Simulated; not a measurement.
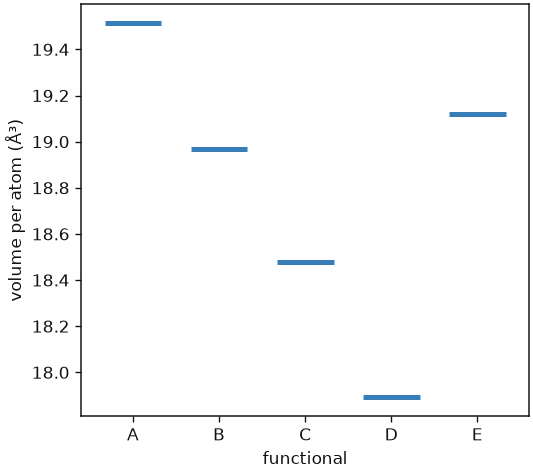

Plotted: volume per atom by functional for ZnSe. The labels are replaced by letters. In alphabetical order the cases are: HSE06; LDA; PBE; PBEsol; r2SCAN.

How it was computed, with an electronic-structure code: relaxed lattice of one prototype by several density functionals, zero stress, symmetry kept, spin-unpolarised plane waves.

```tsv
setting	value
prototype	NiAs
atoms in cell	4
periodic directions	3
```

### Which letter stands for which functional?

A: PBE (19.5 Å³); B: r2SCAN (19.0 Å³); C: PBEsol (18.5 Å³); D: LDA (17.9 Å³); E: HSE06 (19.1 Å³).

Time and hardware: 5 timed runs behind this (inputs of 4 atoms) took 29 s to 6 min of wall time each (median 45 s), on 2 threads of Arm Neoverse N1. The hosts were shared, and the program was a development build.
